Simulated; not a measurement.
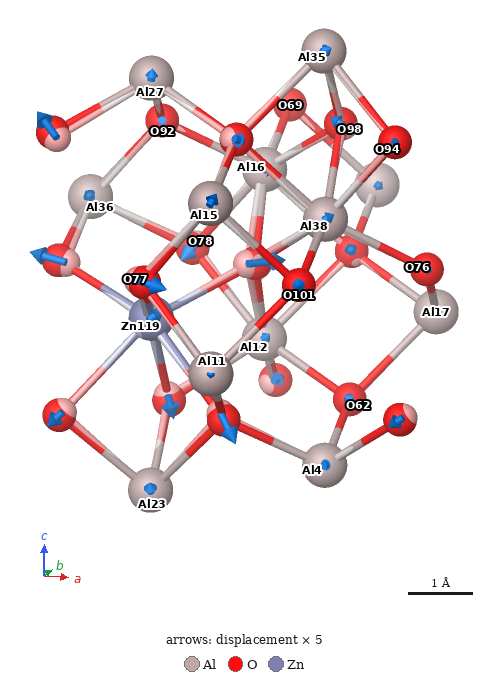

This is a relaxation of a defect cell of composition Al46O72Zn2. The starting structure is drawn faded, the final one solid; blue arrows show the displacements, magnified 5 times.

A ball-and-stick model of the atoms within 4.2 Å of the atom that moves most (axes of the cell of the calculation), seen slightly off an axis.

Level of theory: DFT, PBEsol, PAW, plane waves. (plane-wave cutoff 420 eV; k-point mesh 1 × 1 × 1; mesh shifted by (0.25, 0.25, 0.25); no spin polarisation; atoms relaxed in a fixed cell; force threshold 0.03 eV/Å; at most 80 steps)

Atoms of which element are displaced furthest, and by how much?

Answer. Oxygen: up to 0.14 Å, against 0.09 Å for zinc.

Describe the change and its energy.

Answer. Over 4 geometry steps the energy falls by 2.423 eV per cell of the calculation. Largest force component: 2.7 eV/Å at the start, 0.014 eV/Å at the end. The atom that moves furthest is an O atom (0.14 Å roughly along [2 3 0]). Largest moves by element: O 0.14 Å, Zn 0.09 Å, Al 0.06 Å. The cell stays as it was. Some distances before and after: O–Zn 1.811 → 1.945 Å, O–Zn 2.000 → 2.124 Å, O–Zn 2.012 → 2.132 Å, Al–O 2.022 → 1.941 Å. Bond angles that change, for instance: O–Al–O 86.3° → 92.1°, Al–O–Al 132.1° → 137.8°, Al–O–Zn 133.6° → 128.3°.

Time and hardware: the PBEsol relaxation behind this (120 atoms in its input) took 6.8 s (wall time) on one NVIDIA GB200 GPU, with 8 threads of Arm Neoverse V2. Launch command: `dft run in.yaml --threads 8 --pin off --max-ram 118750MiB --runs-dir r --events-out ev --progress --plain --backend cuda --devices 0, --max-vram 170GiB`. The host was shared, so the time is rough. The program was a development build.
